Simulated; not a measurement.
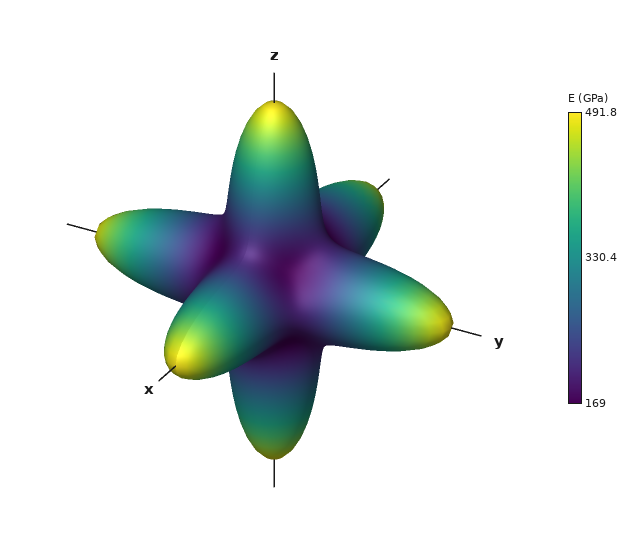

Method: elastic stress-strain coefficients at zero temperature from small strains of the given cell, Voigt order xx yy zz yz xz xy, Cartesian axes of the cell vectors; plane waves with PAW datasets, Γ-centred k mesh. Level: PBE, no spin polarisation.

- wave cutoff: 420 eV
- k mesh: 8×8×8
- occupations: fixed
- ions: relaxed
- strain amplitude: 0.002

Starting cell:
```xyz
3
Lattice="0.0000 2.5579 2.5579 2.5579 0.0000 2.5579 2.5579 2.5579 0.0000" Properties=species:S:1:pos:R:3 pbc="T T T"
Zr    0.0000    0.0000    0.0000
O     3.8369    3.8369    3.8369
O     1.2790    1.2790    1.2790
```

Figure. Young's modulus as a surface whose radius and colour give its value in each direction for ZrO₂, space group Fm-3m (No. 225) (cell built by us, not taken from a database).

Over all directions E runs from 169 to 492 GPa, a ratio of 2.9, a strong anisotropy. E is 492 GPa along x, y and z alike, and 169 GPa along the body diagonal x + y + z. The Hill averages are K = 236 GPa and G = 104 GPa, Poisson's ratio 0.31; K/G = 2.27.

Input of the run:
```
crystal:
  lattice:
    - [0.0, 2.5579164139, 2.5579164139]
    - [2.5579164139, 0.0, 2.5579164139]
    - [2.5579164139, 2.5579164139, 0.0]
  atoms:
    - { symbol: Zr, position: [0.0, 0.0, 0.0] }
    - { symbol: O, position: [0.75, 0.75, 0.75] }
    - { symbol: O, position: [0.25, 0.25, 0.25] }
basis:
  ecutwfc: 420
kpoints:
  mp_grid: { grid: [8, 8, 8] }
hamiltonian:
  xc: pbe
scf:
  occupations: { method: fixed }
output:
  forces: true
  stress: true
  eigenvalues: true
elastic:
  mode: relaxed_ion
  stencil: two_point
```

Run as:
```bash
dft run input.yaml --threads 1 --pin off --max-ram 2560MiB --backend cpu --events-out ev --progress --plain --runs-dir out
```

The PBE elastic-constant run behind this (3 atoms in its input) took 23 s on one thread of Arm Neoverse V1, with a peak memory of 0.35 GiB. The host was shared with other jobs. The program was a development build.
